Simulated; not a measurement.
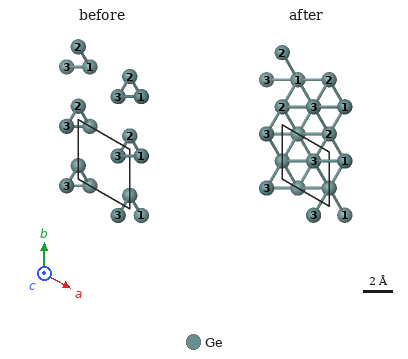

The structure of a crystal of Ge (built on the trigonal selenium_152 type) (coarse preliminary run) before (left) and after (right) a relaxation, at one scale.

A ball-and-stick model of the cell of the calculation, repeated 1 × 2 × 1 with one cell outlined, seen along the c axis.

Case: trigonal selenium type (P3_121, No. 152).

All numbers below come from DFT r2SCAN, scalar-relativistic, plane waves, PAW. Set-up: plane-wave cutoff 500 eV; k-point mesh 6 × 6 × 4; occupations gaussian; smearing width 0.1 eV; no spin polarisation; cell and atoms relaxed; force threshold 0.04 eV/Å; at most 70 steps.

Q: What changed between the two?

A: The largest moves relative to the cell, 0.41 Å, are those of Ge1, Ge2 and Ge3. Ge1 goes along +a. Cell: a = b 4.144 → 3.778 Å (−8.8 %), c 4.701 → 4.639 Å (−1.3 %). Volume −18.0 %. Some distances before and after: Ge1–Ge2 3.261 → 2.674 Å, Ge1–Ge2 (another image) 2.252 → 2.674 Å. Among the angles between lasting bonds that change: Ge2–Ge1–Ge3 103.1° → 90.1°. The space group (tolerance 0.01 Å) goes from P3_121 (No. 152) to Pm-3m (No. 221). Over 6 accepted moves (9 points after the start) the energy falls by 563 meV per atom. The largest force component goes from 3.6 to under 0.0001 eV/Å. Pressure: 6.60 GPa at the start and −0.01 GPa at the end. The line search rejected the trial steps at points 5, 7 of the run, counted from 0. At 1 point the geometry stayed and the basis and grid were re-selected for the new cell (energy shift of 0.8 meV per atom at most each time). The run took of the order of 120 core-seconds on a shared host.
